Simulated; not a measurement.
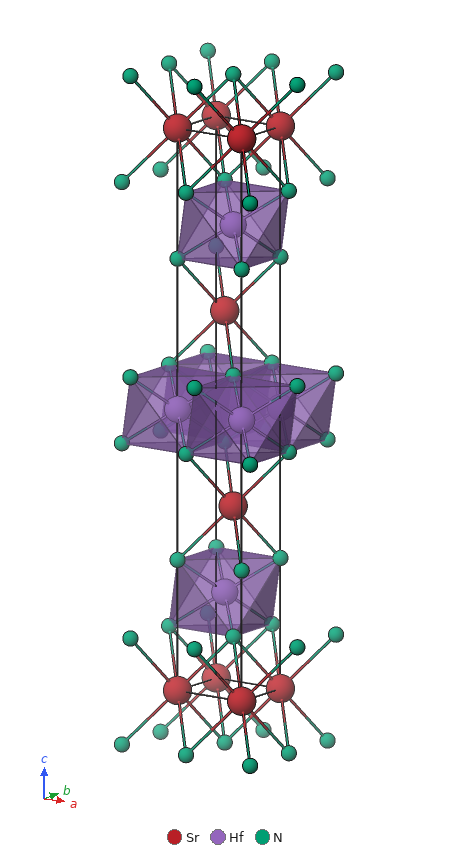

This polyhedral model is shown slightly off an axis. Thin lines show the conventional unit cell, with boundary atoms drawn in all their periodic places. A few atoms beyond the faces are included.

SrHfN₂, space group R-3m (No. 166), a = 3.34 Å, b = 3.34 Å, c = 18.25 Å, α = 90.00°, β = 90.00°, γ = 120.00°.

The numbers come from DFT, r2SCAN, plane waves, PAW, using plane waves to 500 eV, k-points about 0.27 Å⁻¹ apart, no spin polarisation.

**Classify it as metallic or gapped, with the value.**

A semiconductor at this level, with a gap of 0.58 eV, indirect; the smallest direct gap is 1.32 eV.

**State the hydrostatic pressure.**

The computed pressure is -4.8 GPa (stretched: it would shrink). The stress isn't hydrostatic: its largest component is 10.7 GPa in size.

It goes back to a structure type filled with these elements by a generator (whether the compound takes this form wasn't checked). The cell was then strained or its atoms displaced on purpose. The program was used for an electronic-structure calculation on it.

At this level of theory the cell isn't at rest (stretched, at -5 GPa), so its distances can differ from those at equilibrium, the more so the softer the solid.

The r2SCAN single point behind this (4 atoms in its input) needed 4.3 s (wall time) on 4 threads (processor not recorded). The program was a development build.
